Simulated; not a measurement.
# Run report: BP, band-structure calculation

- system: BP (F-43m, 2 atoms in the cell)
- method: DFT, PBE, plane waves, PAW, no spin polarisation

The structure was built on a prototype by a generator. The geometry comes from this level: r2SCAN (a point of a series of strains).

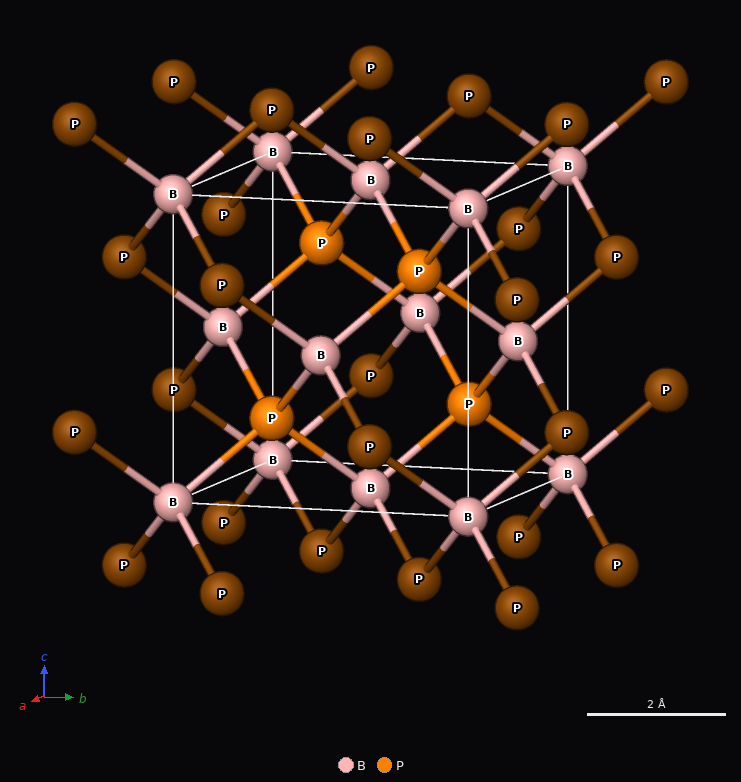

Fig. 1: The input geometry (ball-and-stick view of the cell 4 times as large as that of the calculation, set on its symmetry axes, seen slightly off an axis; neighbours outside the cell are drawn fainter).

**Input**
```yaml
crystal:
  lattice:
    - [0.0, 2.2683156689, 2.2683156689]
    - [2.2683156689, 0.0, 2.2683156689]
    - [2.2683156689, 2.2683156689, 0.0]
  atoms:
    - { symbol: B, position: [0.0, 0.0, 0.0] }
    - { symbol: P, position: [0.25, 0.25, 0.25] }
kpoints:
  mp_grid: { grid: [10, 10, 10] }
  band_path:
    path:
      - [0.0, 0.0, 0.0]
      - [-0.5, -0.5, 0.0]
      - [-0.375, -0.375, 0.25]
      - [-0.375, 0.0, 0.375]
      - [0.0, 0.0, 0.5]
      - [-0.5, -0.25, 0.25]
      - [0.0, 0.414062, 0.414062]
    npoints: 1
hamiltonian:
  xc: pbe
scf:
  occupations: { method: fermi_dirac, width: 0.02 }
  n_extra_bands: 4
output:
  forces: true
  stress: true
  eigenvalues: true
  write_density: true
  write_potential: true
  elf: true
  volumetric_format: npy
```

Run as:
```bash
dft run input.yaml --threads 2 --pin off --max-ram 29491MiB --backend cpu --events-out ev --progress --plain --runs-dir out
```

**What the program printed**
```
scf.n_extra_bands = 4 over 4 filled bands (N_el = 8.0): the run solves 8 bands
Engine: dft, x86_64-unknown-linux-gnu
Pseudopotentials: kind: paw
Pseudopotential: B, paw, valence charge 3, recommended cutoff 420 eV (normal), B.paw
Pseudopotential: P, paw, valence charge 5, recommended cutoff 420 eV (normal), P.paw
Functional definition: PBE
  parameter kappa = 0.804
  parameter beta = 0.06672455060314922
  exchange = pbe_x(kappa = kappa, mu = beta*pi^2/3)
  correlation = pbe_c(beta = beta)
Crystal: 2 atoms, lattice volume = 23.342 Å³
Basis set: ecut = 420 eV, 459 PW (Γ), exchange–correlation on 48×48×48 points (8 copies of the dense FFT grid, shifted against one another)
Bands: 8, of which v1, the nominal top of the filled ones, is band 4 counted from 1 (3 counted from 0)
Symmetry: 24 space group operations
Space group: F-43m (ITA 216), of the structure as read, at distance tolerance 2.9e-5 Å
k-points: 47 of 1000 (time reversal used)
Non-local potential: B, projectors of the file, l = 0: 2, l = 1: 2, l = 2: 1
Non-local potential: P, projectors of the file, l = 0: 2, l = 1: 2, l = 2: 2
PAW form: soft (Blöchl's): semilocal exchange-correlation on the pseudo side does not see the compensation charge
PAW one-centre angular grid: B, 110 points (default); XC on 64 Gauss nodes
PAW one-centre angular grid: P, 110 points (default); XC on 64 Gauss nodes
Initial density: superposition of atomic densities (neutral atoms: chi_scale 0, normalization atom), corrected by the library's trained network
Initial wavefunctions: pseudopotential atomic-orbital guess
Functional: x = pbe(κ = 0.804, μ = 0.2195149727645171), c = pbe(β = 0.06672455060314922)
SCF iter   1: F=—  HF=-912.446175 eV  |F-HF|=—  |Δ(HF+E_count)|=         —  Δρ=1.58e-3  dr2=5.16e-4  ethr=1.77e-3  ⟨swp⟩=6.1  Hψ=3511  notcnv=0
preconditioner: auto → none  [insulator: Δε(μ)=1.238 eV  Ē_g=12.806 eV  σ=0.020 eV  W_gap=1.00  n_scr=0 (ndim 8)  ℏωp=21.7 eV  f_vac=0.000  D(μ)=0.00/eV (n_scr^D=0)  ε∞_Penn≈3.9]
SCF iter   2: F=—  HF=-912.446289 eV  |F-HF|=—  |Δ(HF+E_count)|=   1.14e-4  Δρ=8.80e-4  dr2=1.78e-4  ethr=6.45e-6  ⟨swp⟩=2.1  Hψ=990  notcnv=0
SCF iter   3: F=—  HF=-912.446255 eV  |F-HF|=—  |Δ(HF+E_count)|=   3.40e-5  Δρ=4.12e-4  dr2=1.88e-5  ethr=2.22e-6  ⟨swp⟩=2.0  Hψ=532  notcnv=0
SCF iter   4: F=—  HF=-912.446277 eV  |F-HF|=—  |Δ(HF+E_count)|=   2.16e-5  Δρ=1.34e-4  dr2=5.26e-6  ethr=2.35e-7  ⟨swp⟩=2.0  Hψ=564  notcnv=0
SCF iter   5: F=—  HF=-912.446275 eV  |F-HF|=—  |Δ(HF+E_count)|=   1.32e-6  Δρ=3.83e-5  dr2=4.32e-7  ethr=6.58e-8  ⟨swp⟩=2.0  Hψ=527  notcnv=0
SCF iter   6: F=-912.446275 eV  HF=-912.446275 eV  |F-HF|=2.65e-8  |Δ(HF+E_count)|=   1.11e-7  Δρ=1.11e-5  dr2=3.68e-8  ethr=1.25e-9  ⟨swp⟩=9.0  Hψ=2602  notcnv=0
SCF 1 converged in 6 iterations: F = -912.446275 eV  dr2 = 3.68e-8
  greatest PAW one-centre occupation: 0.774 electrons in one spin orbital (limit 2), on the P atom at site 1 (counted from 0), in its partial waves of l = 0
NSCF: frozen V_eff on 7 k-points
SCF converged after 6 iterations
Free energy (F): -912.446275 eV
Harris-Foulkes:  -912.446275 eV  (|F-HF|=2.65e-8)
Internal energy: -912.446275 eV  (E = F + TS)
E sigma→0 (E₀):  -912.446275 eV
Fermi energy:    9.890786 eV
--- Per-component energies (eV) ---
  E_band       = 22.252148
  E_kinetic    = 121.741679
  E_local      = -67.843377  (includes V_loc(G=0)·N_el)
  E_nonlocal   = 45.031989
  E_hartree    = 17.041107
  E_xc         = -94.874461
  E_vxc        = -100.551234  (∫ρ·V_xc dr)
  E_paw        = -647.965564  (= ΣΔE_a)
  E_vpaw       = -10.209404  (= ΣTr[D̂ρ^β])
  E_aug_tail   = 0.000001  (compensation charges beyond the density's cutoff)
  E_ewald      = -285.577648
  E_smearing   = -0.000000  (= −TS)
  E_closure    = -0.000000  (closes the sum)
  Σ components = -912.446275   (vs F -912.446275, Δ=0.00e0)
--- Forces (eV/Å), atoms counted from 1 ---
  atom   1  B      0.00000000     0.00000000    -0.00000000
  atom   2  P     -0.00000000    -0.00000000    -0.00000000
  max |Σ_I F_I| component: 2.22e-16 eV/Å
--- Stress (GPa, compression-positive) ---
        1.282902       0.000000       0.000000
        0.000000       1.282902       0.000000
       -0.000000       0.000000       1.282902
  P = ⅓ Tr σ = 1.2829 GPa (12.829 kbar)
--- Band table (eV; the first three rows and the last of 47) ---
  k-point 0: bands = ["-6.1882", "9.2767", "9.2767", "9.2767", "12.6820", "12.6820", "12.6820", "16.6621"]
  k-point 1: bands = ["-6.0080", "7.9761", "8.9824", "8.9824", "13.0890", "13.0890", "13.1161", "17.1826"]
  k-point 2: bands = ["-5.4742", "5.6342", "8.4236", "8.4236", "13.3123", "13.8062", "13.8062", "18.3526"]
  k-point 46: bands = ["-1.0842", "1.1480", "3.7455", "3.9149", "13.8792", "14.6867", "17.5069", "17.9528"]
```

**File bands.tsv**
```
# k_distance	band_0	band_1	band_2	band_3	band_4	band_5	band_6	band_7
# fermi_ev = 9.890786
# lock_threshold_ev = 1e-6
# [0, 0, 0] at k_distance = 0.000000
# [-0.5, -0.5, 0] at k_distance = 1.384989
# [-0.375, -0.375, 0.25] at k_distance = 1.874657
# [-0.375, 0, 0.375] at k_distance = 2.722786
# [0, 0, 0.5] at k_distance = 3.570915
# [-0.5, -0.25, 0.25] at k_distance = 4.550250
# [0, 0.414062, 0.414062] at k_distance = 6.007892
# levels_relative_to = fermi_ev
# free_energy_ev = -912.446275
# largest_residual_norms_ev = 5.349e-4 8.158e-4 6.358e-4 9.377e-4 1.182e-3 2.141e-3 1.170e-3 1.607e-3
0.000000	-16.078946	-0.614059	-0.614059	-0.614059	2.791229	2.791229	2.791229	6.771303
1.384989	-11.220218	-9.201122	-4.730313	-4.730313	0.720332	1.046554	11.471958	11.471958
1.874657	-11.223777	-8.781459	-6.839567	-4.118535	1.533867	5.382144	9.101025	9.986233
2.722786	-11.223777	-8.781459	-6.839567	-4.118535	1.533867	5.382144	9.101025	9.986233
3.570915	-12.752255	-9.652510	-2.371765	-2.371765	3.167728	4.095644	4.095644	9.511265
4.550250	-10.945849	-8.674898	-6.290214	-6.086011	4.710903	6.146350	6.627562	6.833564
6.007892	-12.210688	-8.011647	-4.562721	-4.562721	0.623592	1.595978	10.612366	10.612366
```

**File rho_z.tsv**
```
# z_ang	rho[e/angstrom^3]
# format = dft-planar-average/11
# lattice	0.000000000	2.268315669	2.268315669
# lattice	2.268315669	0.000000000	2.268315669
# lattice	2.268315669	2.268315669	0.000000000
# sites	2
# site	5	0.000000000	0.000000000	0.000000000
# site	15	1.134157834	1.134157834	1.134157834
0.000000	4.518867e-1
0.133662	4.944091e-1
0.267324	5.213354e-1
0.400985	5.259770e-1
0.534647	5.081045e-1
0.668309	4.734091e-1
0.801971	4.304642e-1
0.935632	3.878595e-1
1.069294	3.518363e-1
1.202956	3.242692e-1
1.336618	3.025382e-1
1.470280	2.823001e-1
1.603941	2.611241e-1
1.737603	2.399567e-1
1.871265	2.218427e-1
2.004927	2.097967e-1
2.138589	2.057251e-1
2.272250	2.105665e-1
2.405912	2.245583e-1
2.539574	2.471584e-1
2.673236	2.772351e-1
2.806897	3.137404e-1
2.940559	3.560849e-1
3.074221	4.032927e-1
```

**File v_z.tsv**
```
# z_ang	v_es[eV]	v_tot[eV]
# format = dft-planar-average/11
# xc	pbe
# density_cutoff_ev	1680
# datasets	B=:simpson_from_first_knot:soft	P=:simpson_from_first_knot:soft
# lattice	0.000000000	2.268315669	2.268315669
# lattice	2.268315669	0.000000000	2.268315669
# lattice	2.268315669	2.268315669	0.000000000
# sites	2
# site	5	0.000000000	0.000000000	0.000000000
# site	15	1.134157834	1.134157834	1.134157834
0.000000	-2.211260e0	-1.450446e1
0.133662	-3.981112e0	-1.662993e1
0.267324	-5.309333e0	-1.820540e1
0.400985	-6.021108e0	-1.907394e1
0.534647	-6.097135e0	-1.921130e1
0.668309	-5.680703e0	-1.871754e1
0.801971	-4.959394e0	-1.773854e1
0.935632	-3.991871e0	-1.633690e1
1.069294	-2.658506e0	-1.443359e1
1.202956	-8.374804e-1	-1.198714e1
1.336618	1.395998e0	-9.166655e0
1.470280	3.810243e0	-6.237851e0
1.603941	6.098016e0	-3.498524e0
1.737603	7.951755e0	-1.267027e0
1.871265	9.205187e0	2.684534e-1
2.004927	9.881209e0	1.109087e0
2.138589	1.010830e1	1.358766e0
2.272250	9.912502e0	1.039393e0
2.405912	9.178324e0	4.305526e-2
2.539574	7.839264e0	-1.688863e0
2.673236	6.003979e0	-4.019545e0
2.806897	3.929118e0	-6.664579e0
2.940559	1.834549e0	-9.378498e0
3.074221	-2.236286e-1	-1.203148e1
```

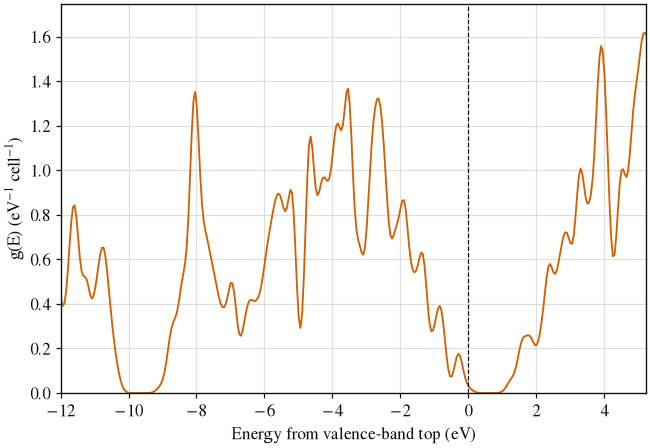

Fig. 2: Density of states (the curve is built from the levels of the k mesh with Gaussians 0.3 eV wide, which also blur the band edges), with energies from the valence-band top. There is a gap of 1.24 eV on the k-point mesh. Small ripples come from the finite k-point mesh.

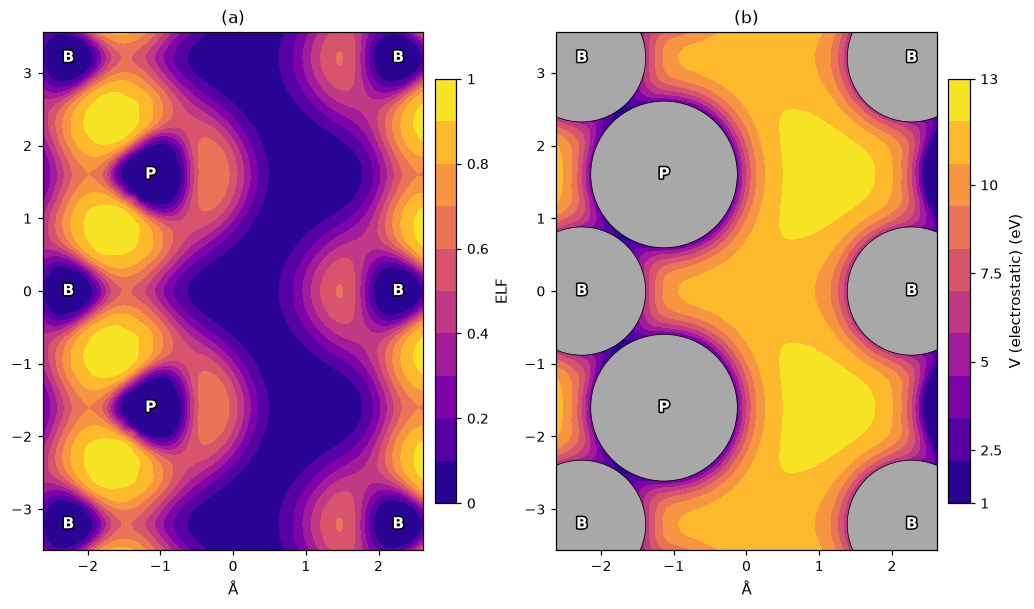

Fig. 3: (a) ELF; (b) electrostatic potential (local pseudopotential plus Hartree) felt by an electron on the (110) plane of the conventional cell. Grey discs, where drawn, cover atomic cores. Outside the cores the potential energy rises away from the atoms and is highest about 1.9 Å from the nearest atoms; outside the discs it spans about 11 eV, and its zero is arbitrary. In a PAW calculation such maps are meaningful between the atoms, not at the nuclei.

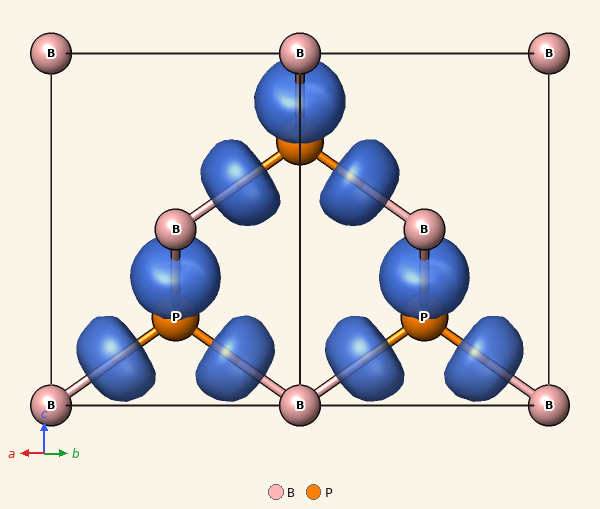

Fig. 4: Isosurface of the ELF at 0.8 (blue), seen along [110]. Core shells and regions of very low density are left out. Sticks mark near contacts. The outline is the cell set on symmetry axes. Along the contacts the grid gives the following.

**Results in brief**

- outcome: converged
- space group (tolerance 0.01 Å): F-43m (216)
- electrons treated: 8
- free energy: −912.4463 eV
- Fermi energy: 9.891 eV
- gap on the k-point mesh: 1.24 eV
- pressure: 1.28 GPa
- largest force (length of the vector): under 0.001 eV/Å
- hardware: 2 threads of AMD EPYC (Zen 3), 1656 GiB of memory available, shared host
- wall time: 0.96 s (CPU time 1.4 s)
- peak memory: 0.41 GiB
